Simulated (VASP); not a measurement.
# Geometry relaxation of GaP (part 1 of 5)

- system: GaP (8 atoms in the cell)
- method: Kohn-Sham DFT of a periodic cell, PBE, VASP PAW PBE potentials, recommended (VASP 6.6.1)

The run did not end well.

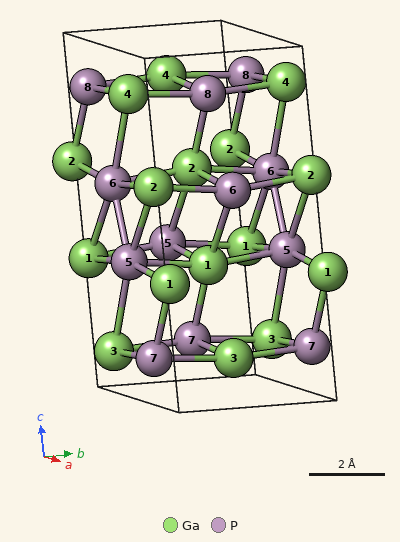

**Figure 1.** The starting structure (ball-and-stick view of the cell 2 times as large as that of the calculation, set on its symmetry axes, seen slightly off an axis; atoms are numbered from 1 in the order of the input).

**INCAR**
```
SYSTEM = GaP
PREC = Accurate ; ENCUT = 600
EDIFF = 1E-6 ; ISMEAR = 0
SIGMA = 0.03 ; LREAL = .False.
LASPH = .True. ; NELM = 80
ALGO = Normal ; ISIF = 3
LWAVE = .False. ; LCHARG = .False.
GGA = PE ; IBRION = 2
NSW = 90 ; EDIFFG = -0.01
KPAR = 4
```

**KPOINTS**
```
Automatic mesh
0
Gamma
  8 8 4
  0 0 0
```

**POSCAR**
```
GaP
1.0
    2.4655000000     -2.3594500000      0.0000000000
    2.4655000000      2.3594500000      0.0000000000
   -2.0953109400      0.0000000000      9.3203798800
Ga P
4 4
Direct
    0.0443000000      0.0443000000      0.3663800000
    0.9557000000      0.9557000000      0.6336200000
    0.2504000000      0.2504000000      0.1189900000
    0.7496000000      0.7496000000      0.8810100000
    0.5549000000      0.5549000000      0.3935000000
    0.4451000000      0.4451000000      0.6065000000
    0.7510000000      0.7510000000      0.1347000000
    0.2490000000      0.2490000000      0.8653000000
```

Run on 4 threads of Intel Xeon (Sapphire Rapids), 256 GiB of memory available, shared host.

Launched with:
```bash
cat potpaw_PBE.64/Ga_d/POTCAR potpaw_PBE.64/P/POTCAR > POTCAR
mpirun -np 4 vasp_std > vasp.out
```

**OSZICAR**
```
N       E                     dE             d eps       ncg     rms          rms(c)
DAV:   1     0.703314409362E+03    0.70331E+03   -0.35849E+04  7124   0.312E+03
DAV:   2     0.900913775271E+02   -0.61322E+03   -0.59797E+03  6820   0.713E+02
DAV:   3    -0.234541636142E+02   -0.11355E+03   -0.10997E+03  7552   0.204E+02
DAV:   4    -0.316113457478E+02   -0.81572E+01   -0.80081E+01  8416   0.519E+01
DAV:   5    -0.318879601264E+02   -0.27661E+00   -0.27558E+00  9631   0.949E+00    0.108E+01
DAV:   6    -0.312020534096E+02    0.68591E+00   -0.16108E+00 10329   0.202E+01    0.638E+00
DAV:   7    -0.311572906659E+02    0.44763E-01   -0.86147E-01 11335   0.877E+00    0.138E+00
DAV:   8    -0.311447207853E+02    0.12570E-01   -0.15073E-01  9900   0.716E+00    0.672E-01
DAV:   9    -0.311459868895E+02   -0.12661E-02   -0.18438E-02  8218   0.202E+00    0.195E-01
DAV:  10    -0.311458489920E+02    0.13790E-03   -0.39318E-03  8772   0.126E+00    0.867E-02
DAV:  11    -0.311458715849E+02   -0.22593E-04   -0.10595E-03  8557   0.687E-01    0.352E-02
DAV:  12    -0.311458882160E+02   -0.16631E-04   -0.29676E-04  9131   0.223E-01    0.114E-02
DAV:  13    -0.311458898322E+02   -0.16162E-05   -0.55632E-05  8920   0.106E-01    0.570E-03
DAV:  14    -0.311458906627E+02   -0.83046E-06   -0.12141E-05  7201   0.773E-02    0.611E-03
DAV:  15    -0.311458912114E+02   -0.54868E-06   -0.37813E-06  5595   0.317E-02
   1 F= -.31145891E+02 E0= -.31145630E+02  d E =-.311459E+02
       N       E                     dE             d eps       ncg     rms          rms(c)
DAV:   1    -0.925939958935E+02   -0.61448E+02   -0.13762E+03  7434   0.699E+02    0.434E+01
DAV:   2    -0.506507846939E+02    0.41943E+02   -0.97609E+01  8543   0.933E+01    0.236E+01
DAV:   3    -0.339531069136E+02    0.16698E+02   -0.31015E+01  8554   0.544E+01    0.383E+00
DAV:   4    -0.329325321926E+02    0.10206E+01   -0.30077E+00  8060   0.130E+01    0.183E+00
DAV:   5    -0.327533218417E+02    0.17921E+00   -0.17232E-01  9114   0.397E+00    0.899E-01
DAV:   6    -0.326812647314E+02    0.72057E-01   -0.94051E-02  8447   0.338E+00    0.235E-01
DAV:   7    -0.326791524047E+02    0.21123E-02   -0.18991E-02  8087   0.293E+00    0.102E-01
DAV:   8    -0.326795174691E+02   -0.36506E-03   -0.50094E-03  7962   0.701E-01    0.647E-02
DAV:   9    -0.326795498972E+02   -0.32428E-04   -0.90535E-04  8979   0.547E-01    0.252E-02
DAV:  10    -0.326795657283E+02   -0.15831E-04   -0.18473E-04  9908   0.130E-01    0.121E-02
DAV:  11    -0.326795608321E+02    0.48962E-05   -0.33308E-05  8883   0.645E-02    0.576E-03
DAV:  12    -0.326795612938E+02   -0.46176E-06   -0.34381E-06  5647   0.154E-02
   2 F= -.32679561E+02 E0= -.32679186E+02  d E =-.153367E+01
       N       E                     dE             d eps       ncg     rms          rms(c)
DAV:   1    -0.436239022412E+02   -0.10944E+02   -0.13968E+02  8438   0.117E+02    0.200E+01
DAV:   2    -0.351829820237E+02    0.84409E+01   -0.26288E+01  8416   0.976E+01    0.831E+00
DAV:   3    -0.334423892786E+02    0.17406E+01   -0.27376E+00  9599   0.154E+01    0.269E+00
DAV:   4    -0.332285155782E+02    0.21387E+00   -0.40144E-01  8638   0.710E+00    0.108E+00
DAV:   5    -0.332091115715E+02    0.19404E-01   -0.54129E-02  8638   0.640E+00    0.554E-01
DAV:   6    -0.332052959803E+02    0.38156E-02   -0.31241E-02  8651   0.155E+00    0.103E-01
DAV:   7    -0.332050956919E+02    0.20029E-03   -0.22341E-03 10048   0.609E-01    0.524E-02
DAV:   8    -0.332050988885E+02   -0.31966E-05   -0.80240E-04  9584   0.335E-01    0.259E-02
DAV:   9    -0.332051320326E+02   -0.33144E-04   -0.32710E-04  7531   0.139E-01    0.955E-03
DAV:  10    -0.332051287755E+02    0.32571E-05   -0.65732E-06  7296   0.123E-01    0.443E-03
DAV:  11    -0.332051283157E+02    0.45977E-06   -0.59705E-06  7594   0.760E-02
   3 F= -.33205128E+02 E0= -.33204401E+02  d E =-.205924E+01
       N       E                     dE             d eps       ncg     rms          rms(c)
DAV:   1    -0.332981153769E+02   -0.92987E-01   -0.36072E+00  6953   0.104E+01    0.131E+00
DAV:   2    -0.332882404549E+02    0.98749E-02   -0.28108E-01  8560   0.459E+00    0.703E-01
DAV:   3    -0.332750185328E+02    0.13222E-01   -0.34019E-02  8261   0.228E+00    0.216E-01
DAV:   4    -0.332746346774E+02    0.38386E-03   -0.10137E-02  7643   0.201E+00    0.804E-02
DAV:   5    -0.332748700468E+02   -0.23537E-03   -0.35991E-03  8538   0.732E-01    0.499E-02
DAV:   6    -0.332748986376E+02   -0.28591E-04   -0.87959E-04  9164   0.522E-01    0.219E-02
DAV:   7    -0.332749131811E+02   -0.14543E-04   -0.23829E-04  9695   0.206E-01    0.808E-03
DAV:   8    -0.332749197715E+02   -0.65904E-05   -0.70105E-05  8153   0.694E-02    0.497E-03
DAV:   9    -0.332749199384E+02   -0.16695E-06   -0.38170E-06  5665   0.506E-02
   4 F= -.33274920E+02 E0= -.33274169E+02  d E =-.697916E-01
       N       E                     dE             d eps       ncg     rms          rms(c)
DAV:   1    -0.335830061822E+02   -0.30809E+00   -0.33138E+01  6951   0.325E+01    0.413E+00
DAV:   2    -0.335162992926E+02    0.66707E-01   -0.26621E+00  8528   0.127E+01    0.207E+00
DAV:   3    -0.334071245353E+02    0.10917E+00   -0.25813E-01  9467   0.403E+00    0.812E-01
DAV:   4    -0.333928452664E+02    0.14279E-01   -0.52531E-02  7842   0.360E+00    0.231E-01
DAV:   5    -0.333935060922E+02   -0.66083E-03   -0.16093E-02  7965   0.139E+00    0.126E-01
DAV:   6    -0.333935781681E+02   -0.72076E-04   -0.34049E-03  8748   0.880E-01    0.610E-02
DAV:   7    -0.333935962988E+02   -0.18131E-04   -0.59738E-04  8944   0.331E-01    0.211E-02
DAV:   8    -0.333936087128E+02   -0.12414E-04   -0.16694E-04  8592   0.194E-01    0.112E-02
DAV:   9    -0.333936140992E+02   -0.53863E-05   -0.61637E-05  8970   0.766E-02    0.455E-03
DAV:  10    -0.333936146314E+02   -0.53226E-06   -0.57463E-06  5280   0.298E-02
   5 F= -.33393615E+02 E0= -.33393089E+02  d E =-.188486E+00
       N       E                     dE             d eps       ncg     rms          rms(c)
DAV:   1    -0.335663960124E+02   -0.17278E+00   -0.65961E+00  8639   0.173E+01    0.226E+00
DAV:   2    -0.334902476963E+02    0.76148E-01   -0.48531E-01  8538   0.756E+00    0.119E+00
DAV:   3    -0.334514311648E+02    0.38817E-01   -0.80507E-02 10188   0.254E+00    0.266E-01
DAV:   4    -0.334510495559E+02    0.38161E-03   -0.16551E-02  7234   0.159E+00    0.941E-02
DAV:   5    -0.334511363744E+02   -0.86818E-04   -0.32721E-03  8807   0.684E-01    0.447E-02
DAV:   6    -0.334511426764E+02   -0.63020E-05   -0.61099E-04  9177   0.478E-01    0.156E-02
DAV:   7    -0.334511626423E+02   -0.19966E-04   -0.22941E-04 10157   0.118E-01    0.915E-03
DAV:   8    -0.334511629938E+02   -0.35157E-06   -0.10485E-05  7339   0.314E-02    0.330E-03
DAV:   9    -0.334511627614E+02    0.23245E-06   -0.11804E-06  4406   0.124E-02
   6 F= -.33451163E+02 E0= -.33450607E+02  d E =-.575481E-01
       N       E                     dE             d eps       ncg     rms          rms(c)
DAV:   1    -0.344696512961E+02   -0.10185E+01   -0.60888E+01  8614   0.561E+01    0.659E+00
DAV:   2    -0.338907622912E+02    0.57889E+00   -0.53035E+00  8416   0.227E+01    0.341E+00
DAV:   3    -0.335616680246E+02    0.32909E+00   -0.67636E-01 10351   0.563E+00    0.890E-01
DAV:   4    -0.335492447292E+02    0.12423E-01   -0.98441E-02  7431   0.249E+00    0.262E-01
DAV:   5    -0.335490071646E+02    0.23756E-03   -0.14907E-02  8410   0.141E+00    0.111E-01
DAV:   6    -0.335490404166E+02   -0.33252E-04   -0.20725E-03  8967   0.673E-01    0.458E-02
DAV:   7    -0.335490609319E+02   -0.20515E-04   -0.41773E-04  8630   0.309E-01    0.286E-02
DAV:   8    -0.335490721169E+02   -0.11185E-04   -0.15391E-04  9460   0.112E-01    0.924E-03
DAV:   9    -0.335490735040E+02   -0.13871E-05   -0.19474E-05  7453   0.396E-02    0.413E-03
DAV:  10    -0.335490734800E+02    0.23969E-07   -0.21531E-06  4470   0.303E-02
   7 F= -.33549073E+02 E0= -.33548577E+02  d E =-.155459E+00
       N       E                     dE             d eps       ncg     rms          rms(c)
DAV:   1    -0.336213279480E+02   -0.72254E-01   -0.40107E+00  8522   0.130E+01    0.172E+00
DAV:   2    -0.335780149712E+02    0.43313E-01   -0.28683E-01  8574   0.572E+00    0.900E-01
DAV:   3    -0.335557485972E+02    0.22266E-01   -0.46444E-02 10462   0.179E+00    0.203E-01
DAV:   4    -0.335556136566E+02    0.13494E-03   -0.10093E-02  7223   0.875E-01    0.688E-02
DAV:   5    -0.335556076718E+02    0.59848E-05   -0.12625E-03  8781   0.409E-01    0.292E-02
DAV:   6    -0.335556066276E+02    0.10443E-05   -0.16212E-04  8756   0.273E-01    0.109E-02
DAV:   7    -0.335556112003E+02   -0.45727E-05   -0.56754E-05  9436   0.643E-02    0.591E-03
DAV:   8    -0.335556114124E+02   -0.21214E-06   -0.48440E-06  5432   0.159E-02
   8 F= -.33555611E+02 E0= -.33555227E+02  d E =-.161997E+00
       N       E                     dE             d eps       ncg     rms          rms(c)
DAV:   1    -0.337656406566E+02   -0.21003E+00   -0.16508E+01  8172   0.239E+01    0.305E+00
DAV:   2    -0.336652511647E+02    0.10039E+00   -0.10921E+00  8596   0.106E+01    0.153E+00
DAV:   3    -0.336090970832E+02    0.56154E-01   -0.15898E-01  9936   0.299E+00    0.492E-01
DAV:   4    -0.336053055733E+02    0.37915E-02   -0.27151E-02  7923   0.174E+00    0.132E-01
DAV:   5    -0.336055807399E+02   -0.27517E-03   -0.51762E-03  7696   0.831E-01    0.578E-02
DAV:   6    -0.336055988854E+02   -0.18146E-04   -0.79218E-04  9052   0.644E-01    0.244E-02
DAV:   7    -0.336056125326E+02   -0.13647E-04   -0.18327E-04  9464   0.168E-01    0.145E-02
DAV:   8    -0.336056165437E+02   -0.40112E-05   -0.47962E-05  7537   0.652E-02    0.647E-03
DAV:   9    -0.336056170143E+02   -0.47058E-06   -0.64205E-06  5445   0.504E-02
   9 F= -.33605617E+02 E0= -.33605007E+02  d E =-.500056E-01
       N       E                     dE             d eps       ncg     rms          rms(c)
DAV:   1    -0.337362343041E+02   -0.13062E+00   -0.12492E+01  8231   0.212E+01    0.270E+00
DAV:   2    -0.336581017086E+02    0.78133E-01   -0.85964E-01  8532   0.968E+00    0.135E+00
DAV:   3    -0.336145385665E+02    0.43563E-01   -0.12655E-01 10305   0.289E+00    0.439E-01
DAV:   4    -0.336116297925E+02    0.29088E-02   -0.22279E-02  7889   0.182E+00    0.121E-01
DAV:   5    -0.336119014168E+02   -0.27162E-03   -0.47540E-03  7802   0.939E-01    0.560E-02
DAV:   6    -0.336119268802E+02   -0.25463E-04   -0.88453E-04  8889   0.693E-01    0.235E-02
DAV:   7    -0.336119459179E+02   -0.19038E-04   -0.23572E-04  9062   0.183E-01    0.132E-02
DAV:   8    -0.336119508637E+02   -0.49458E-05   -0.60149E-05  7416   0.931E-02    0.564E-03
DAV:   9    -0.336119514547E+02   -0.59106E-06   -0.97630E-06  5936   0.660E-02
  10 F= -.33611951E+02 E0= -.33611404E+02  d E =-.563400E-01
       N       E                     dE             d eps       ncg     rms          rms(c)
DAV:   1    -0.336305810819E+02   -0.18630E-01   -0.16175E+00  8351   0.819E+00    0.938E-01
DAV:   2    -0.336209425297E+02    0.96386E-02   -0.11133E-01  8593   0.346E+00    0.477E-01
DAV:   3    -0.336149559191E+02    0.59866E-02   -0.14902E-02 10163   0.945E-01    0.130E-01
DAV:   4    -0.336148015533E+02    0.15437E-03   -0.31292E-03  7562   0.389E-01    0.385E-02
DAV:   5    -0.336148047863E+02   -0.32331E-05   -0.31679E-04  7860   0.153E-01    0.212E-02
DAV:   6    -0.336148009816E+02    0.38047E-05   -0.26350E-05  9897   0.124E-01    0.750E-03
DAV:   7    -0.336148009915E+02   -0.98717E-08   -0.58900E-06  7590   0.347E-02
  11 F= -.33614801E+02 E0= -.33614293E+02  d E =-.591896E-01
       N       E                     dE             d eps       ncg     rms          rms(c)
DAV:   1    -0.336521649525E+02   -0.37364E-01   -0.18953E+01  8363   0.237E+01    0.164E+00
DAV:   2    -0.336807974939E+02   -0.28633E-01   -0.88050E-01  8436   0.806E+00    0.823E-01
DAV:   3    -0.336705428680E+02    0.10255E-01   -0.10742E-01  9434   0.239E+00    0.375E-01
DAV:   4    -0.336680856709E+02    0.24572E-02   -0.10257E-02  8252   0.112E+00    0.101E-01
DAV:   5    -0.336682530371E+02   -0.16737E-03   -0.26907E-03  7801   0.617E-01    0.369E-02
DAV:   6    -0.336682724735E+02   -0.19436E-04   -0.49905E-04  8580   0.496E-01    0.192E-02
DAV:   7    -0.336682774037E+02   -0.49302E-05   -0.10268E-04  8401   0.144E-01    0.753E-03
DAV:   8    -0.336682806759E+02   -0.32722E-05   -0.35838E-05  7418   0.433E-02    0.288E-03
DAV:   9    -0.336682807195E+02   -0.43588E-07   -0.19171E-06  4805   0.321E-02
  12 F= -.33668281E+02 E0= -.33667972E+02  d E =-.534797E-01
       N       E                     dE             d eps       ncg     rms          rms(c)
DAV:   1    -0.332286956081E+02    0.43959E+00   -0.18527E+02  9119   0.878E+01    0.518E+00
DAV:   2    -0.337941842636E+02   -0.56549E+00   -0.11515E+01  8620   0.286E+01    0.244E+00
DAV:   3    -0.337149103592E+02    0.79274E-01   -0.10424E+00  9546   0.795E+00    0.144E+00
DAV:   4    -0.336788227584E+02    0.36088E-01   -0.97368E-02  8472   0.254E+00    0.411E-01
DAV:   5    -0.336787169035E+02    0.10585E-03   -0.23090E-02  8649   0.123E+00    0.121E-01
DAV:   6    -0.336787809491E+02   -0.64046E-04   -0.26784E-03  7884   0.753E-01    0.635E-02
DAV:   7    -0.336787748701E+02    0.60789E-05   -0.50737E-04  9308   0.631E-01    0.246E-02
DAV:   8    -0.336787895593E+02   -0.14689E-04   -0.19394E-04 10296   0.170E-01    0.113E-02
DAV:   9    -0.336787928915E+02   -0.33321E-05   -0.38014E-05  7944   0.400E-02    0.631E-03
DAV:  10    -0.336787925921E+02    0.29933E-06   -0.93679E-07  4143   0.339E-02
  13 F= -.33678793E+02 E0= -.33678427E+02  d E =-.639916E-01
       N       E                     dE             d eps       ncg     rms          rms(c)
DAV:   1    -0.336868643003E+02   -0.80714E-02   -0.35055E+01  8316   0.302E+01    0.214E+00
DAV:   2    -0.337429579369E+02   -0.56094E-01   -0.13863E+00  9347   0.851E+00    0.123E+00
DAV:   3    -0.337094561059E+02    0.33502E-01   -0.73779E-02  8882   0.312E+00    0.576E-01
DAV:   4    -0.337035592992E+02    0.58968E-02   -0.28393E-02  8844   0.197E+00    0.128E-01
DAV:   5    -0.337038161280E+02   -0.25683E-03   -0.63134E-03  7505   0.156E+00    0.625E-02
DAV:   6    -0.337039632429E+02   -0.14711E-03   -0.19915E-03  8416   0.461E-01    0.335E-02
DAV:   7    -0.337039789249E+02   -0.15682E-04   -0.29848E-04  8663   0.308E-01    0.112E-02
DAV:   8    -0.337039812141E+02   -0.22893E-05   -0.57419E-05  8892   0.149E-01    0.291E-03
DAV:   9    -0.337039840917E+02   -0.28776E-05   -0.31007E-05  7644   0.329E-02    0.249E-03
DAV:  10    -0.337039840055E+02    0.86155E-07   -0.32151E-07  4026   0.153E-02
  14 F= -.33703984E+02 E0= -.33703792E+02  d E =-.891830E-01
       N       E                     dE             d eps       ncg     rms          rms(c)
DAV:   1    -0.338412976695E+02   -0.13731E+00   -0.46827E+01  9123   0.452E+01    0.363E+00
DAV:   2    -0.338370946752E+02    0.42030E-02   -0.33967E+00  8824   0.173E+01    0.170E+00
DAV:   3    -0.337736746000E+02    0.63420E-01   -0.29539E-01 10208   0.417E+00    0.674E-01
DAV:   4    -0.337628568112E+02    0.10818E-01   -0.33673E-02  8663   0.208E+00    0.155E-01
DAV:   5    -0.337631232372E+02   -0.26643E-03   -0.69731E-03  7376   0.110E+00    0.908E-02
DAV:   6    -0.337631422038E+02   -0.18967E-04   -0.13640E-03  9080   0.675E-01    0.322E-02
DAV:   7    -0.337631449914E+02   -0.27876E-05   -0.25987E-04  8568   0.354E-01    0.982E-03
DAV:   8    -0.337631573560E+02   -0.12365E-04   -0.13501E-04  8448   0.840E-02    0.779E-03
DAV:   9    -0.337631575419E+02   -0.18594E-06   -0.48207E-06  5136   0.379E-02
  15 F= -.33763158E+02 E0= -.33762891E+02  d E =-.591735E-01
       N       E                     dE             d eps       ncg     rms          rms(c)
DAV:   1    -0.337647015818E+02   -0.15442E-02   -0.28689E-01  8805   0.312E+00    0.283E-01
DAV:   2    -0.337640565242E+02    0.64506E-03   -0.12431E-02  9448   0.110E+00    0.146E-01
DAV:   3    -0.337635128571E+02    0.54367E-03   -0.14424E-03  9647   0.438E-01    0.348E-02
DAV:   4    -0.337635001258E+02    0.12731E-04   -0.38074E-04  7248   0.319E-01    0.111E-02
DAV:   5    -0.337635022348E+02   -0.21089E-05   -0.77295E-05  8221   0.145E-01    0.651E-03
DAV:   6    -0.337635031635E+02   -0.92877E-06   -0.26338E-05  7309   0.561E-02    0.302E-03
DAV:   7    -0.337635033619E+02   -0.19835E-06   -0.40715E-06  5180   0.363E-02
  16 F= -.33763503E+02 E0= -.33763252E+02  d E =-.595194E-01
       N       E                     dE             d eps       ncg     rms          rms(c)
DAV:   1    -0.339042453640E+02   -0.14074E+00   -0.10676E+01  8629   0.218E+01    0.245E+00
DAV:   2    -0.338171725568E+02    0.87073E-01   -0.71942E-01  8150   0.937E+00    0.110E+00
DAV:   3    -0.337898072016E+02    0.27365E-01   -0.97349E-02 10667   0.236E+00    0.324E-01
DAV:   4    -0.337870183562E+02    0.27888E-02   -0.10781E-02  7930   0.111E+00    0.101E-01
DAV:   5    -0.337868481333E+02    0.17022E-03   -0.15887E-03  8828   0.552E-01    0.441E-02
DAV:   6    -0.337868329660E+02    0.15167E-04   -0.33692E-04  8986   0.403E-01    0.131E-02
DAV:   7    -0.337868420653E+02   -0.90994E-05   -0.11172E-04  8281   0.129E-01    0.109E-02
DAV:   8    -0.337868436166E+02   -0.15513E-05   -0.27156E-05  6880   0.718E-02    0.474E-03
```

Timing: the PBE cell relaxation behind this (8 atoms in its input) was stopped at its time limit after 50 min of wall time on 4 MPI ranks of Intel Xeon Platinum 8488C (Sapphire Rapids). The machine was shared, so the time is rough.
